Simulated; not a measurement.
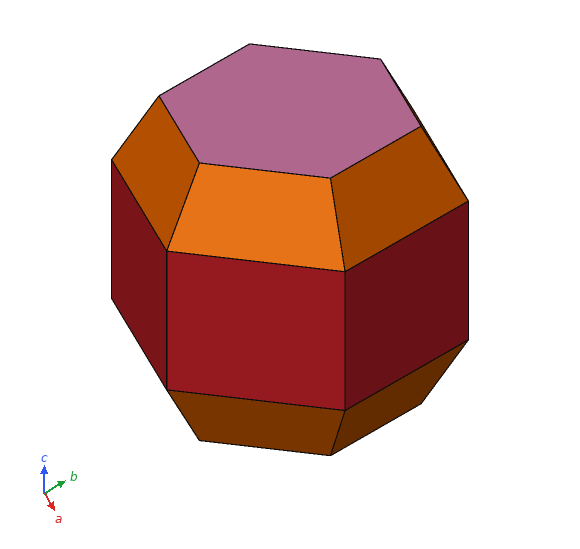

BFDH (Bravais–Friedel–Donnay–Harker) growth shape, computed from the cell and space group alone: each face lies at a distance from the centre proportional to 1/d(hkl), with d taken for the first order that the space group does not extinguish. It ignores bonding, solvent and kinetics. Faces of one form share a colour. Cell of Au: space group P6_3/mmc (No. 194), a = 2.913 Å, b = 2.913 Å, c = 4.897 Å, α = 90.00°, β = 90.00°, γ = 120.00°. Source: the geometry relaxed with DFT PBE, scalar-relativistic, plane waves, PAW; the starting structure was generated, so it need not be a known form of this composition. Forms under 0.4 % of the area are left out.

Question: Index the forms that can be seen.

Answer: red: {100} (d = 2.52 Å, 40 % of the area); orange: {101} (d = 2.24 Å, 39 % of the area); pink: {002} (d = 2.45 Å, 21 % of the area).

Time and hardware: the PBE cell relaxation behind this (2 atoms in its input) took 45 s of wall time on one thread (processor not recorded). The program was a development build.
